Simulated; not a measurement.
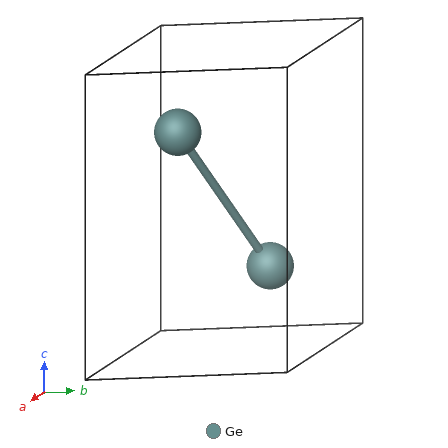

System: Ge, space group P6_3/mmc (No. 194). The picture shows the conventional cell.

The given structure:
```cif
data_structure
_symmetry_space_group_name_H-M 'P 1'
_symmetry_Int_Tables_number 1
_cell_length_a 3.0351
_cell_length_b 3.0351
_cell_length_c 4.7008
_cell_angle_alpha 90.000
_cell_angle_beta 90.000
_cell_angle_gamma 120.000
_cell_volume 37.50
loop_
_atom_site_label
_atom_site_type_symbol
_atom_site_fract_x
_atom_site_fract_y
_atom_site_fract_z
_atom_site_occupancy
Ge1 Ge 0.33333 0.66667 0.25000 1
Ge2 Ge 0.66667 0.33333 0.75000 1
```

Input of one of the runs behind the figure:
```
crystal:
  lattice:
    - [2.9940807328, 0.0, 0.0]
    - [-1.4970403664, 2.5929499756, 0.0]
    - [0.0, 0.0, 4.6372228994]
  atoms:
    - { symbol: Ge, position: [0.3333333333, 0.6666666667, 0.25] }
    - { symbol: Ge, position: [0.6666666667, 0.3333333333, 0.75] }
hamiltonian:
  xc: r2scan
  pseudopotentials:
    kind: paw
    paw:
      Ge: "pseudopotentials/Ge.paw"
basis:
  ecutwfc: 500
  fft_grid_basis: typed
kpoints:
  mp_grid: { grid: [13, 13, 8], shift: [0, 0, 0] }
magnetization:
  spin_polarized: false
scf:
  occupations: { method: fermi_dirac, width: 0.1 }
  lower_state_search: "off"
output:
  stress: true
```

Run as:
```bash
dft run input.yaml --threads 1 --pin off --max-ram 3584MiB --backend cpu --events-out ev --progress --plain --runs-dir out
```

Computed with an electronic-structure code: plane-wave DFT, scalar-relativistic PAW made under PBE with cores redone for the functional, no dispersion; the given relaxed cell is scaled uniformly, energy at zero smearing counts from the unscaled cell, pressure at the given Fermi-Dirac smearing is positive in compression. Level: r2SCAN, no spin polarisation.

wave cutoff 500 eV; smearing width 0.1 eV; k mesh 13×13×8.

V(given) is 18.75 Å³/atom.

Predict the energy change per atom against V/V(given). The V/V(given) takes the values 0.88, 0.92, 0.96, 1.00, 1.04, 1.08, 1.12.

A third-order Birch–Murnaghan fit gives V0 = 18.71 Å³/atom, B0 = 65 GPa and B′ = 4.9. The energy change per atom is 67.82 meV at V/V(given) 0.88 and 45.21 meV at 1.12; the lowest computed point is at V/V(given) 1.00 (0.00 meV).

```json
{"V/V(given)": "0.88", "energy change per atom (meV)": "67.82"}
{"V/V(given)": "0.92", "energy change per atom (meV)": "26.95"}
{"V/V(given)": "0.96", "energy change per atom (meV)": "5.83"}
{"V/V(given)": "1.00", "energy change per atom (meV)": "0.00"}
{"V/V(given)": "1.04", "energy change per atom (meV)": "6.13"}
{"V/V(given)": "1.08", "energy change per atom (meV)": "21.82"}
{"V/V(given)": "1.12", "energy change per atom (meV)": "45.21"}
```

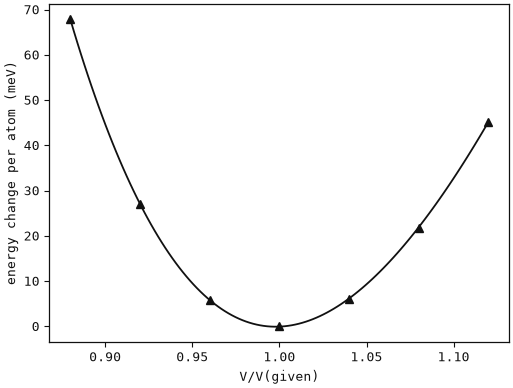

Cost: 7 timed runs behind this (r2SCAN equation of state; inputs of 2 atoms) took 9.1 to 14 s of wall time each (median 12 s), on one thread of Intel Xeon Platinum 8259CL (Skylake/Cascade Lake). The hosts were shared, and the program was a development build.
